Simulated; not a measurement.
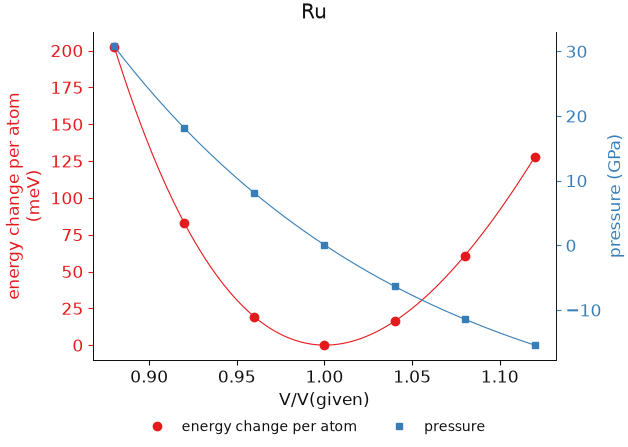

The plot gives the computed energy change per atom and pressure against V/V(given) for Ru, space group Fd-3m (No. 227).

Cell as given: a = 3.828 Å, b = 3.828 Å, c = 3.828 Å, α = 60.00°, β = 60.00°, γ = 60.00°; 2 atoms.

Calculation: plane-wave DFT, scalar-relativistic PAW made under PBE with cores redone for the functional, no dispersion; the given relaxed cell is scaled uniformly, energy at zero smearing counts from the unscaled cell, pressure at the given Fermi-Dirac smearing is positive in compression. Level: r2SCAN, spin-polarised. The state reached is without moments.

wave cutoff 500 eV; smearing width 0.05 eV; k mesh 11×11×11.

V(given) is 19.83 Å³/atom.

Question: Give the fitted equation-of-state parameters.

Answer: A third-order Birch–Murnaghan fit gives V0 = 19.83 Å³/atom, B0 = 178 GPa and B′ = 4.7.

Question: What does the pressure do across the range?

Answer: It falls from 30.75 GPa at V/V(given) 0.88 to −15.44 GPa at 1.12, and changes sign near 1.00.

Caveats: search for a lower magnetic state is off.

Run times: 7 timed runs behind this (r2SCAN equation of state; inputs of 2 atoms) needed 8.3 to 14 s of wall time each (median 10 s), on 2 threads of Intel Xeon 6975P-C (Granite Rapids). The hosts were shared with other jobs. The program was a development build.
